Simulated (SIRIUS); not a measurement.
**A series of single points on ReS$_{2}$**

System: ReS$_{2}$ (3 atoms in the cell).
Method: Kohn-Sham DFT of a periodic cell, PBE, dojo-sr-pbe-0.4.1-standard, no spin polarisation (SIRIUS 7.10.0).

The 7 runs differ only in the geometry, by an even scaling of the cell at fixed fractional positions. The structure was built on a prototype by a generator; it need not be a known phase.

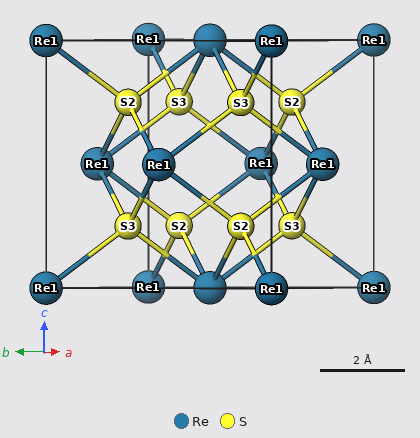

Figure 1. The structure of run 4 (ball-and-stick view of the cell 4 times as large as that of the calculation, set on its symmetry axes, seen at an oblique angle; atoms are numbered from 1 in the order of the input). An atom can appear more than once, as a periodic image.

### Input of run 4
```
{
  "control": {
    "processing_unit": "cpu",
    "verbosity": 2,
    "num_bands_to_print": 22,
    "print_forces": true,
    "print_stress": true
  },
  "parameters": {
    "electronic_structure_method": "pseudopotential",
    "xc_functionals": ["XC_GGA_X_PBE", "XC_GGA_C_PBE"],
    "gk_cutoff": 8.5,
    "pw_cutoff": 17.0,
    "ngridk": [8, 8, 8],
    "shiftk": [0, 0, 0],
    "smearing": "fermi_dirac",
    "smearing_width": 0.0018374661,
    "num_bands": 22,
    "num_mag_dims": 0,
    "num_dft_iter": 100,
    "energy_tol": 1e-08,
    "density_tol": 1e-06
  },
  "iterative_solver": {
    "type": "davidson",
    "min_tolerance": 1e-09,
    "tolerance_scale": [0.1, 0.25]
  },
  "mixer": {
    "type": "anderson",
    "beta": 0.7,
    "max_history": 8
  },
  "settings": {
    "tol_ne": 1e-10,
    "pseudo_grid_cutoff": 6.5
  },
  "unit_cell": {
    "lattice_vectors": [
      [0.0, 5.616235428825, 5.616235428825],
      [5.616235428825, 0.0, 5.616235428825],
      [5.616235428825, 5.616235428825, 0.0]
    ],
    "atom_coordinate_units": "lattice",
    "atom_types": ["Re", "S"],
    "atom_files": {
      "S": "S.json",
      "Re": "Re.json"
    },
    "atoms": {
      "Re": [
        [0.0, 0.0, 0.0]
      ],
      "S": [
        [0.25, 0.25, 0.25],
        [0.75, 0.75, 0.75]
      ]
    }
  }
}
```

Command:
```bash
upf_to_json S.upf
upf_to_json Re.upf
OMP_NUM_THREADS=1 sirius.scf --input=sirius.json --output=out.json --task=0
```

Run 2 has the same physical settings and fractional positions; its lattice vectors (Å) are:
```
   0.000000    2.931817    2.931817
   2.931817    0.000000    2.931817
   2.931817    2.931817    0.000000
```

### Results, with one run withheld

| run | volume per atom (Å³) | free energy per atom, from the lowest run given (meV) | pressure (GPa) |
| --- | --- | --- | --- |
| 1 | 16.450 | 0.00 | −4.89 |
| 2 | 16.800 | ? | ? |
| 3 | 17.150 | 33.69 | −10.34 |
| 4 | 17.500 | 58.78 | −12.61 |
| 5 | 17.850 | 88.53 | −14.62 |
| 6 | 18.200 | 122.40 | −16.39 |
| 7 | 18.550 | 159.92 | −17.95 |

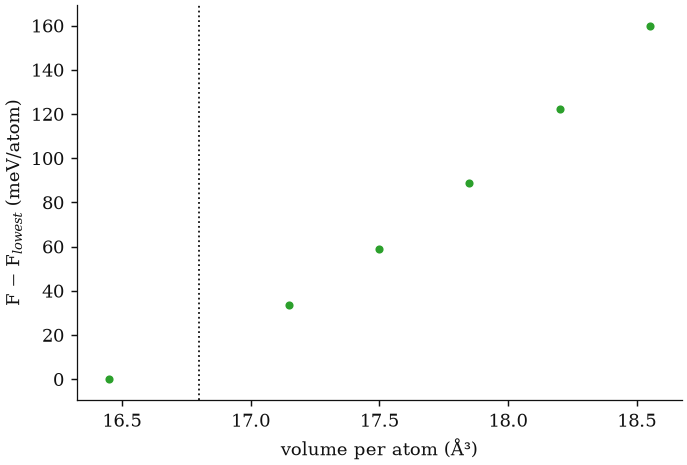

Figure 2. Free energy per atom of the runs given; the dotted line marks run 2.

Fit the runs given and predict run 2.

A cubic polynomial in V^(−2/3) (the Birch–Murnaghan form), fitted to the 6 runs given, misses them by under 0.01 meV per atom. With x = V^(−2/3) − 0.14783 Å⁻², it reads F = 66.306 − 14659 x + 7.1011e+05 x² + 1.322e+06 x³ (meV per atom). At run 2 it gives 13.87 meV per atom, and the run itself gives 13.87. The slope of the fit gives a pressure −dF/dV of −7.77 GPa there, and the run prints −7.78 GPa. The fit has no minimum inside this range.

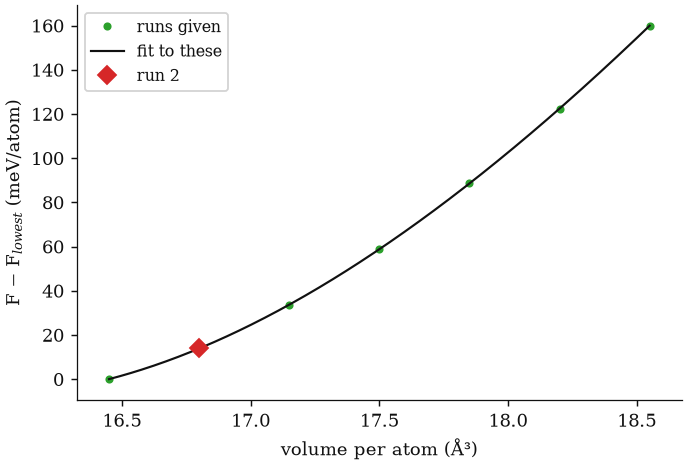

Figure 3. The fit and the withheld run.

### Some lines of the output (run 2)
```
[...]
[find] Free energy (E-TS)             :    -108.86218715 (Ha),    -217.72437431 (Ry)
[find] Efermi                         :       0.45917370
[find] Total energy                   :    -108.86089795 (Ha),    -217.72179591 (Ry)
[find] Free energy (E-TS)             :    -108.86218777 (Ha),    -217.72437554 (Ry)
[find] Efermi                         :       0.45920751
[find] Total energy                   :    -108.86089817 (Ha),    -217.72179634 (Ry)
[find] Free energy (E-TS)             :    -108.86218791 (Ha),    -217.72437582 (Ry)
[find] Efermi                         :       0.45920256
[find] Total energy                   :    -108.86089818 (Ha),    -217.72179635 (Ry)
[find] Free energy (E-TS)             :    -108.86218794 (Ha),    -217.72437587 (Ry)
[find] Efermi                         :       0.45920559
[find] Total energy                   :    -108.86089818 (Ha),    -217.72179636 (Ry)
[find] Free energy (E-TS)             :    -108.86218794 (Ha),    -217.72437589 (Ry)
[find] Efermi                         :       0.45920572
```

Notes: Spin–orbit coupling is left out, which matters for Re. The cell holds an odd number of electrons but the run has no spin polarisation.

Time and hardware: 7 timed runs behind this (PBE single point; inputs of 3 atoms) took 56 to 62 s of wall time each (median 61 s), on one thread of Arm Neoverse V2. The hosts were shared with other jobs.
